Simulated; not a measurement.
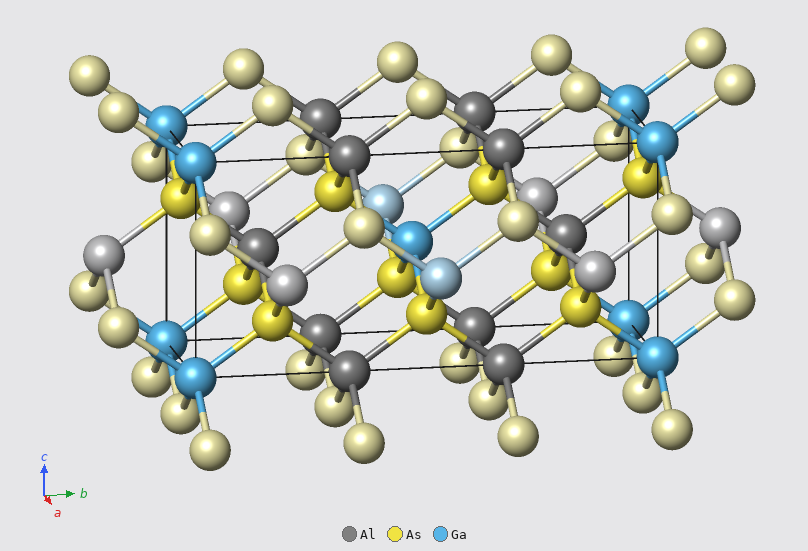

An orthographic ball-and-stick view of the structure, slightly off an axis. The wireframe shows the conventional unit cell. Periodic images bonded to atoms of the box are shown as well, in fainter colours.

Al2GaAs3, space group Imm2 (No. 44), a = 4.01 Å, b = 12.04 Å, c = 5.67 Å, α = 90.00°, β = 90.00°, γ = 90.00°.

Results below were computed with difference of finished runs, DFT, r2SCAN, plane waves, PAW; the settings were a kinetic-energy cutoff of 500 eV.

**What is the band gap, if any?**

A semiconductor at this level, with a gap of 1.80 eV.

The cell started as a structure type filled with these elements by a generator (whether the compound takes this form wasn't checked). Earlier steps of the study, as a rule a relaxation of our own, may have changed the cell and positions, so they can lie some per cent off the listed ones. A calculation with the program used it as input.
